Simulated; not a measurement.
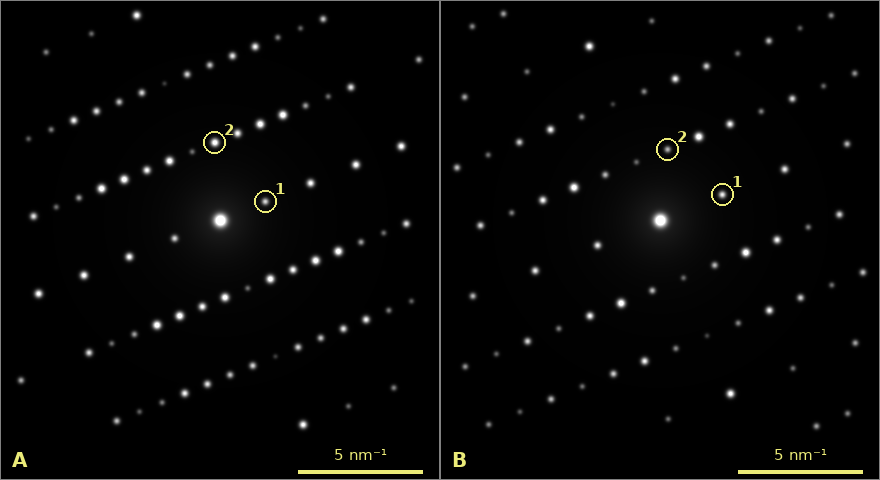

Kinematic electron diffraction patterns (120 kV, B = 0.5 Å², same scale) along [100] of the run's own cell, for the start and the end of one relaxation of ZnSe2 with DFT PBE, scalar-relativistic, plane waves, PAW. k mesh 12×12×6. The start is a generated model structure, and the relaxation ends in the nearest stationary point of its symmetry, not necessarily the ground state. Spot 1 is 0 0 -2 and spot 2 is 0 1 -1 in both.

Start structure:

```
CELL_PARAMETERS angstrom
4.56197 0.00000 0.00000
-2.28098 3.95078 0.00000
0.00000 0.00000 7.33402
ATOMIC_POSITIONS crystal
Zn 0.00000 0.00000 0.25000
Zn 0.00000 0.00000 0.75000
Se 0.33333 0.66667 0.45000
Se 0.66667 0.33333 0.95000
Se 0.33333 0.66667 0.05000
Se 0.66667 0.33333 0.55000
```

**Which pattern belongs to the start structure, and which to the relaxed one?**

B is the start: its cell gives d(1) = 3.667 Å, d(2) = 3.478 Å and an angle of 61.7°. A is the relaxed structure, with d(1) = 5.045 Å (+37.6 %), d(2) = 3.181 Å (-8.5 %) and 71.6°.

**Name reflections whose intensity changes strongly on relaxation.**

0 1 4 goes from 4.6 to 100 % of the strongest spot; 0 2 -4 goes from 3.1 to 45 % of the strongest spot; 0 1 -1 goes from 15 to 85 % of the strongest spot.

**What did the relaxation do to the structure and the energy?**

The volume changed by -1.0 % to 21.82 Å³ an atom; with the mean shift removed, the atoms moved by up to 0.63 Å relative to the cell; the space group stayed P6_3/mmc (No. 194); the free energy fell by 480 meV an atom. Relaxed cell: a = 3.871 Å, b = 3.871 Å, c = 10.090 Å, α = 90.00°, β = 90.00°, γ = 120.00°.

Cost: the PBE cell relaxation behind this (6 atoms in its input) took 11 min on one thread of Arm Neoverse V1, with a peak memory of 0.65 GiB. Launch command: `dft run input.yaml --threads 1 --pin off --max-ram 2560MiB --backend cpu --events-out ev --progress --plain --runs-dir out`. The host was shared with other jobs. The program was a development build.
